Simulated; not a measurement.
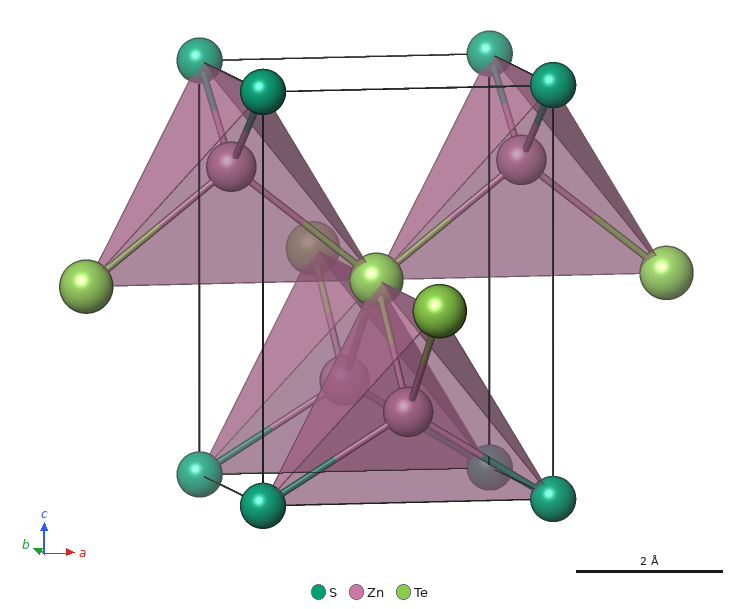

Polyhedral representation of a periodic structure, projected slightly off an axis. Lines trace the edges of the conventional unit cell. A few atoms beyond the faces are included.

Zn₂TeS, space group P-4m2 (No. 115), a = 4.082 Å, b = 4.082 Å, c = 5.724 Å, α = 90.00°, β = 90.00°, γ = 90.00°. The cell started as a structure type filled with these elements by a generator (whether the compound takes this form wasn't checked). Earlier steps of the study may have refined or changed the cell and positions. It was the input of a calculation with the program.

This one geometry was computed with an electronic-structure code (DFT, plane waves, PAW) at five levels of theory: PBE, PBE0, r2SCAN, HSE06 and PBE with spin-orbit coupling. It was relaxed beforehand with r2SCAN.

Which level gives the highest pressure at this volume, and what does that say about its equilibrium volume?

Highest: PBE (1.8 GPa) and PBE with spin-orbit coupling (1.8 GPa), which points to the largest equilibrium volume. Lowest, with the smallest volume: r2SCAN (0.0 GPa). Levels within 0.5 GPa of each other can't be told apart.

How does the band gap change with the level of theory?

PBE with spin-orbit coupling: a gap of 0.75 eV, direct; PBE: a gap of 0.97 eV, direct; r2SCAN: a gap of 1.42 eV, direct; HSE06: a gap of 1.92 eV, direct; PBE0: a gap of 2.57 eV, direct.

Collect the results in a table.

| level | cutoff (eV) | k-mesh of the run's cell | gap (eV) | pressure (GPa) |
| --- | --- | --- | --- | --- |
| PBE | 420 | 6×6×4 | 0.97 | 1.8 |
| PBE0 | 420 | 4×4×4 | 2.57 | 0.9 |
| r2SCAN | 500 | 6×6×4 | 1.42 | 0.0 |
| HSE06 | 420 | 4×4×4 | 1.92 | 1.1 |
| PBE with spin-orbit coupling | 420 | 6×6×4 | 0.75 | 1.8 |

Gaps are taken on the k-mesh or band path of each run.

Timing: 5 timed runs behind this (inputs of 4 atoms) took 4.1 to 56 s of wall time each (median 14 s), on 2 threads (processor not recorded). Of these: PBE band structure, 4.1 s; r2SCAN single point, 5 s; HSE06 single point, 51 s; PBE0 single point, 56 s. Launch command: `dft run input.yaml --threads 2 --pin off --max-ram 2211MiB --backend cpu --events-out ev --progress --plain --runs-dir out`. Each time covers all that its run computed. The program was a development build.
